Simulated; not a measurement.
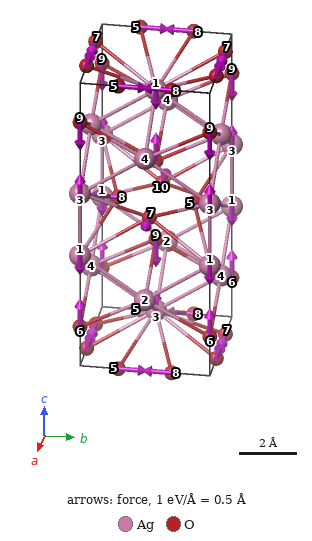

Starting geometry of a crystal of Ag2O3 (built on the K2Ga3-139 type type) with the computed forces as purple arrows. A ball-and-stick model of the conventional cell (2 times the calculation's cell), seen from a free direction. Lengths and directions refer to the drawn axes.

Theory: DFT, PBEsol, plane waves, PAW.

Input file:
```yaml
crystal:
  lattice:
    - [-2.34774611, 2.34774611, 5.6597776]
    - [2.34774611, -2.34774611, 5.6597776]
    - [2.34774611, 2.34774611, -5.6597776]
  atoms:
    - { symbol: Ag, position: [0.39056346, 0.39056346, 0.0] }
    - { symbol: Ag, position: [0.75, 0.25, 0.5] }
    - { symbol: Ag, position: [0.60943654, 0.60943654, 0.0] }
    - { symbol: Ag, position: [0.25, 0.75, 0.5] }
    - { symbol: O, position: [0.29446598, 0.0, 0.29446598] }
    - { symbol: O, position: [0.13855778, 0.13855778, 0.0] }
    - { symbol: O, position: [0.0, 0.29446598, 0.29446598] }
    - { symbol: O, position: [0.70553402, 0.0, 0.70553402] }
    - { symbol: O, position: [0.86144222, 0.86144222, 0.0] }
    - { symbol: O, position: [0.0, 0.70553402, 0.70553402] }
kpoints:
  mp_grid: { grid: [6, 6, 6] }
hamiltonian:
  xc: pbesol
scf:
  occupations: { method: fermi_dirac, width: 0.03 }
relax:
  f_tol: 0.01
  cell: {}
  max_steps: 120
```

Launched with:
```bash
dft run input.yaml --threads 4 --pin off --max-ram 4608MiB --backend cpu --events-out ev --progress --plain --runs-dir out
```

What follows when this structure is relaxed?

Answer. It isn't relaxed: the largest force vector, on O atoms, is 2.28 eV/Å. The final displacements follow the starting forces only in part (cosine between the two patterns 0.69). Over 19 accepted moves (25 points after the start) the energy falls by 8.111 eV per cell of the calculation. Largest force component: 2.3 eV/Å at the start, 0.0047 eV/Å at the end. Pressure: −3.42 GPa at the start and 0.00 GPa at the end. The line search rejected the trial steps at points 3, 9 of the run, counted from 0. The SCF was repeated 4 times at an unchanged geometry on a basis and grid sized afresh for the cell, which shifted the energy by 0.276 eV per cell of the calculation at most. The largest moves relative to the cell, 1.63 Å, are those of O6 and O9. O6 goes along +c. Largest moves by element: O 1.63 Å, Ag 0.07 Å. Cell: a = b 4.695 → 4.485 Å (−4.5 %), c 11.320 → 14.731 Å (+30.1 %). Volume +18.7 %. Near-neighbour distances that change, for instance: Ag1–O6 2.853 → 2.157 Å, O5–O8 1.930 → 1.287 Å, Ag1–Ag3 2.478 → 3.080 Å, Ag2–O6 2.665 → 2.243 Å. New near contacts form: Ag1–O6 (2.85 → 2.16 Å), Ag3–O9 (2.85 → 2.16 Å), O5–O8 (1.93 → 1.29 Å), O7–O10 (1.93 → 1.29 Å). The space group stays I4/mmm (No. 139).

The PBEsol relaxation behind this (10 atoms in its input) took 1.9 min (wall time) on 4 threads of Arm Neoverse V1, with a peak memory of 0.73 GiB. The host was shared with other jobs. The program was a development build.
